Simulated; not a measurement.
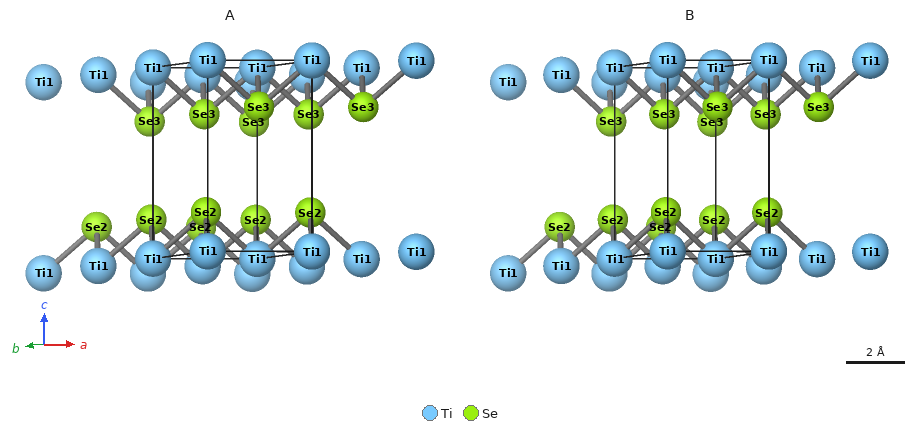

Two geometries of solid TiSe$_{2}$ (built on the CdI2 type): one is the relaxed structure, the other was perturbed away from it. A ball-and-stick model of the cell of the calculation, repeated 2 × 3 × 1 with one cell outlined, seen from a free direction.

Method: DFT PBE, scalar-relativistic, plane waves, PAW. (plane-wave cutoff 420 eV; k-point mesh 12 × 12 × 6; occupations gaussian; smearing width 0.05 eV; no spin polarisation)

Which is the distorted one, and what does the distortion cost?

Structure A is the perturbed one. The cell is strained by +3.0 % along a and none across it (volume +3.0 %), the atoms keeping their fractional coordinates. No relaxation follows. Among the bonded contacts that change: Se–Ti 2.564 → 2.564 to 2.601 Å. The space group (tolerance 0.01 Å) goes from P-3m1 (No. 164) to C2/m (No. 12). It costs 7.9 meV per atom. Pressure: 0.0 GPa before, −2.0 GPa after. The principal stresses (compression positive) are −0.9 GPa roughly along [1 3 1], −1.6 GPa roughly along [1 2 −1], −3.4 GPa along a. The largest forces, 0.22 eV/Å, act on Se2 and Se3; on Se2 it points along [1 2 −3].

Limits of the set-up: without a dispersion correction the spacing of layers or molecules that only dispersion holds together is unreliable.

Wall-clock times with 3 atoms in the input: PBE single point, 8.8 s; PBE cell relaxation, 54 s. They ran on 2 threads of Arm Neoverse V2. Launch command: `dft run input.yaml --threads 2 --pin off --max-ram 2662MiB --backend cpu --events-out ev --progress --plain --runs-dir out`. The times give a sense of scale, and aren't a controlled comparison. The hosts were shared with other jobs. The program was a development build.
